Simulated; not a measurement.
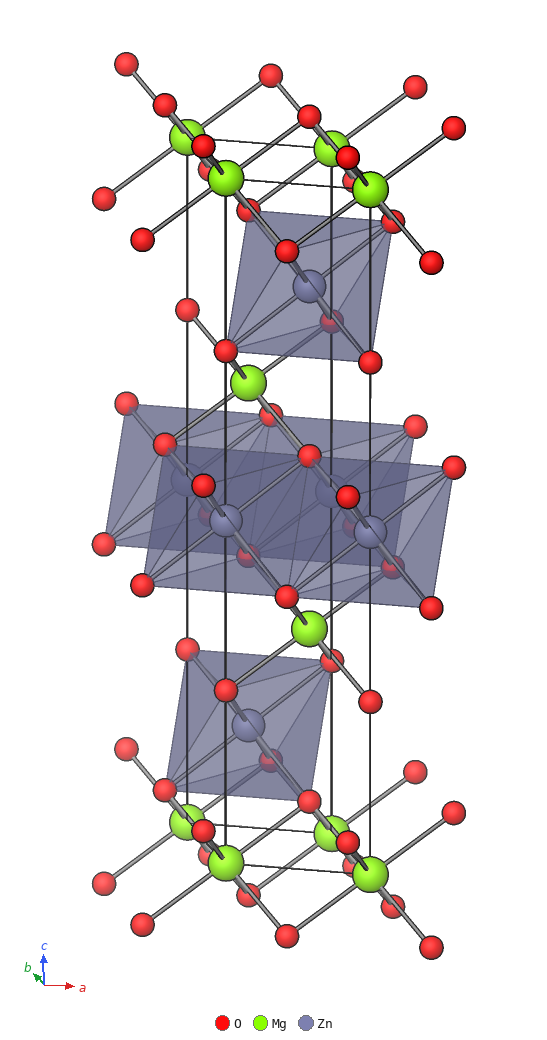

The figure gives a polyhedral picture of the atoms, viewed slightly off an axis. Lines trace the edges of the drawn cell (a repeat of the simulation cell). Some neighbours outside the box are added.

MgZnO$_{2}$, a = 3.064 Å, b = 3.017 Å, c = 14.625 Å, α = 90.00°, β = 90.00°, γ = 120.52°. Strictly the space group is C2/m (No. 12, within 0.01 Å). It is a distorted form of a rhombohedral (trigonal R) structure, space group R-3m (No. 166) within 0.25 Å: α-NaFeO₂ type. It goes back to a structure type filled with these elements by a generator (whether the compound takes this form wasn't checked). The cell was then strained or its atoms displaced on purpose. It went into a calculation with the program.

This one geometry was computed with an electronic-structure code (DFT, plane waves, PAW) at three levels of theory: r2SCAN, PBE and HSE06. It was relaxed with r2SCAN and then strained.

**Which level gives the highest pressure at this volume, and what does that say about its equilibrium volume?**

Highest: PBE (3.1 GPa), which points to the largest equilibrium volume. Lowest, with the smallest volume: r2SCAN (-3.6 GPa) and HSE06 (-3.3 GPa). Levels within 0.5 GPa of each other can't be told apart.

**How does the band gap change with the level of theory?**

PBE: a gap of 2.51 eV, indirect; r2SCAN: a gap of 3.21 eV, indirect; HSE06: a gap of 4.28 eV, indirect.

**Collect the results in a table.**

| level | cutoff (eV) | k-mesh of the run's cell | gap (eV) | pressure (GPa) |
| --- | --- | --- | --- | --- |
| r2SCAN | 500 | 10×10×10 | 3.21 | -3.6 |
| PBE | 420 | 10×10×10 | 2.51 | 3.1 |
| HSE06 | 420 | 6×6×6 | 4.28 | -3.3 |

Gaps are taken on the k-mesh, the band path or extra points of each run.

Wall times with 4 atoms in the input: PBE single point, 5.6 s; r2SCAN single point, 10 s; HSE06 single point, 80 s. They ran on 4 threads (processor not recorded). Launch command: `dft run input.yaml --threads 4 --pin off --max-ram 3686MiB --backend cpu --events-out ev --progress --plain --runs-dir out`. Each time covers all that its run computed. The program was a development build.
